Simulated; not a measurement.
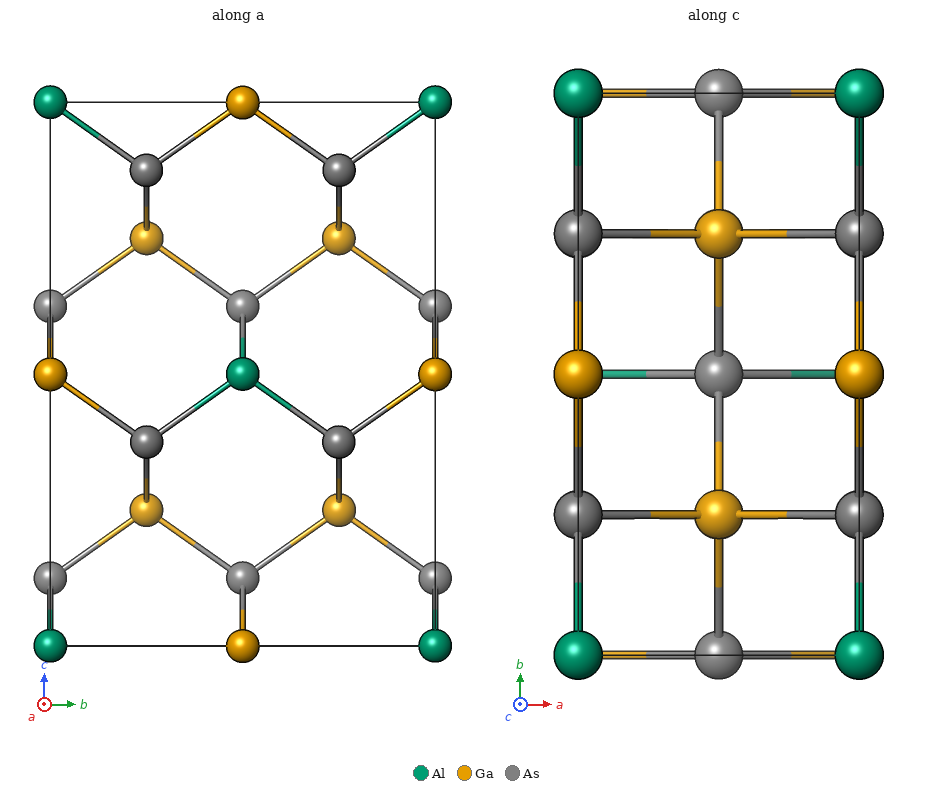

Shown here is a ball-and-stick view of the crystal, taken along the a axis and along the c axis. One conventional unit cell is outlined, and atoms on its boundary appear in each equivalent place.

AlGa₃As₄, space group Amm2 (No. 38), a = 4.01 Å, b = 8.02 Å, c = 11.33 Å, α = 90.00°, β = 90.00°, γ = 90.00°.

Computational set-up: difference of finished runs, DFT, PBE0, plane waves, PAW, cutoff 420 eV.

Question: Is it conducting or gapped at this level?

Answer: A semiconductor at this level, with a gap of 2.24 eV.

The model was built from a structure type filled with these elements by a generator (whether the compound takes this form wasn't checked). Earlier steps of the study, as a rule a relaxation of our own, may have changed the cell and positions, so they can lie some per cent off the listed ones. The program was used for an electronic-structure calculation on it.
